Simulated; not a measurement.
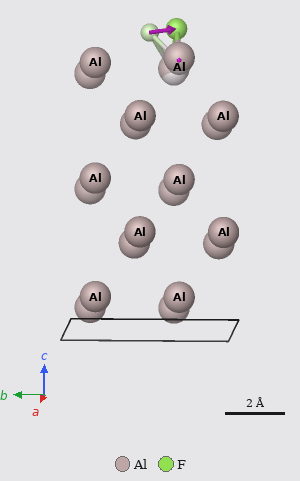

A constrained relaxation of a slab of composition Al20F. The starting structure is drawn faded, the final one solid; purple arrows show the displacements, at their true length.

A ball-and-stick model of the cell of the calculation, outlined in the plane, without the vacuum (origin shifted), seen from a free direction.

It is F on Al(100), set down by a guess. The run prepares an end point of a later path (adatom hop) calculation, from a guessed geometry. 4 atoms are held fixed.

The calculation used an electronic-structure code, DFT PBE, scalar-relativistic, plane waves, PAW.

Input file:
```yaml
crystal:
  lattice:
    - [5.727565, 0.0, 0.0]
    - [0.0, 5.727565, 0.0]
    - [0.0, 0.0, 20.1]
  atoms:
    - { symbol: Al, position: [0.0, 0.0, 0.0497512] }
    - { symbol: Al, position: [0.5, 0.0, 0.0497512] }
    - { symbol: Al, position: [0.0, 0.5, 0.0497512] }
    - { symbol: Al, position: [0.5, 0.5, 0.0497512] }
    - { symbol: Al, position: [0.25, 0.25, 0.1504975] }
    - { symbol: Al, position: [0.75, 0.25, 0.1504975] }
    - { symbol: Al, position: [0.25, 0.75, 0.1504975] }
    - { symbol: Al, position: [0.75, 0.75, 0.1504975] }
    - { symbol: Al, position: [0.0, 0.0, 0.2512438] }
    - { symbol: Al, position: [0.5, 0.0, 0.2512438] }
    - { symbol: Al, position: [0.0, 0.5, 0.2512438] }
    - { symbol: Al, position: [0.5, 0.5, 0.2512438] }
    - { symbol: Al, position: [0.25, 0.25, 0.35199] }
    - { symbol: Al, position: [0.75, 0.25, 0.35199] }
    - { symbol: Al, position: [0.25, 0.75, 0.35199] }
    - { symbol: Al, position: [0.75, 0.75, 0.35199] }
    - { symbol: Al, position: [0.0, 0.0, 0.4527363] }
    - { symbol: Al, position: [0.5, 0.0, 0.4527363] }
    - { symbol: Al, position: [0.0, 0.5, 0.4527363] }
    - { symbol: Al, position: [0.5, 0.5, 0.4527363] }
    - { symbol: F, position: [0.185855, 0.6641939, 0.5089552] }
basis:
  ecutwfc: 420.0
kpoints:
  mp_grid: { grid: [4, 4, 1] }
hamiltonian:
  xc: pbe
scf:
  occupations: { method: gaussian, width: 0.05 }
  lower_state_search: "off"
relax:
  f_tol: 0.03
  max_steps: 60
  adjacent_minimum: "off"
  constraints: [{ sites: [0, 1, 2, 3] }]
```

Run as
```bash
dft run input.yaml --threads 2 --pin off --max-ram 5120MiB --backend cpu --events-out ev --progress --plain --runs-dir out
```

**Which element moves most?**

Fluorine: up to 1.02 Å, against 0.15 Å for aluminium.

**What happened in the run?**

Over 8 geometry steps the energy falls by 0.620 eV per cell of the calculation. The largest force component goes from 0.66 to 0.02 eV/Å. The largest move is that of F21, 1.02 Å at 80° to the normal (+c side). By element the largest moves are F 1.02 Å, Al 0.15 Å. The cell doesn't change. Near-neighbour distances that change, for instance: Al20–F21 2.324 → 1.900 Å, Al19–F21 1.815 → 1.899 Å. Cost: 94 s on 2 threads of Arm Neoverse V1 (shared host), peak memory 0.82 GiB.

Limits of the set-up: the cell has an odd number of electrons but was run without spin polarisation; the periodic images lie only 5.7 Å apart, so the values are limited by the cell's size.
